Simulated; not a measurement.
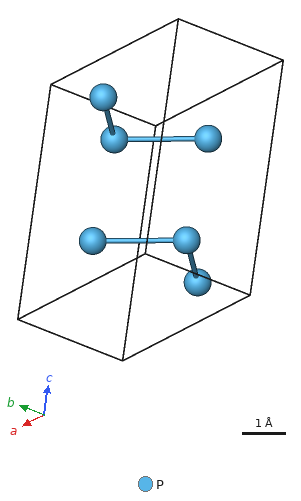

Lattice vibrations of crystalline P (a generated structure), space group P2/m (No. 10), at the zone centre. Style: ball-and-stick. Shown: the cell of the calculation, from a free direction.

The calculation used DFT PBE, scalar-relativistic, plane waves, PAW. (plane-wave cutoff 420 eV; k-point mesh 8 × 10 × 6; occupations fixed; no spin polarisation)

Frequencies are those without the non-analytic (LO–TO) term.

Which optical modes does it have, at what frequencies, and is it stable there?

Answer. The calculation's cell holds 4 atoms, so there are 9 optical modes, in 9 levels. The optical modes span 2B_u + 2B_g + 4A_g + A_u. No level is unstable.

| level | symmetry | frequency (cm⁻¹) | activity |
| --- | --- | --- | --- |
| 1 | B_u | 136 | infrared-active |
| 2 | B_g | 187 | Raman-active |
| 3 | A_g | 220 | Raman-active |
| 4 | A_g | 338 | Raman-active |
| 5 | A_u | 412 | infrared-active |
| 6 | A_g | 420 | Raman-active |
| 7 | B_g | 421 | Raman-active |
| 8 | A_g | 451 | Raman-active |
| 9 | B_u | 457 | infrared-active |

The modes drawn as arrows, 6 of the levels:

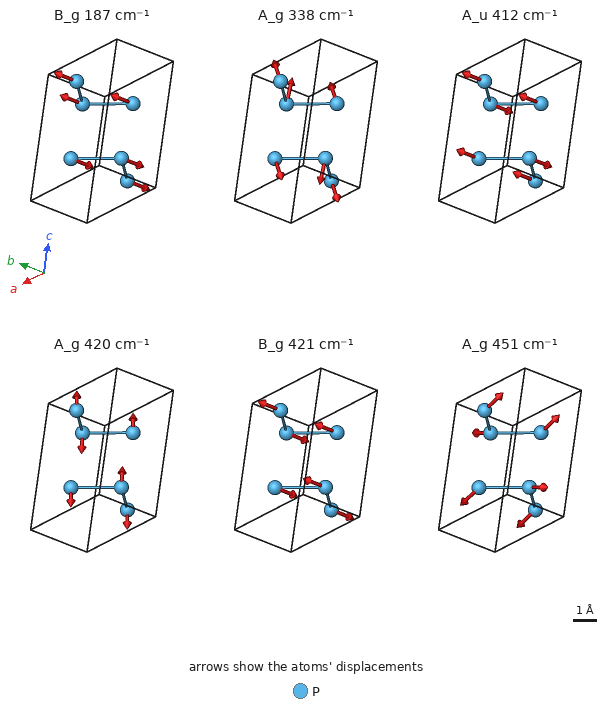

Timing: the PBE phonon run behind this took 13 min of wall time on one thread of Arm Neoverse V1, with a peak memory of 1.5 GiB. Launch command: `dft run input.yaml --threads 1 --pin off --max-ram 2560MiB --backend cpu --events-out ev --progress --plain --runs-dir out`. The host was shared, and the program was a development build.
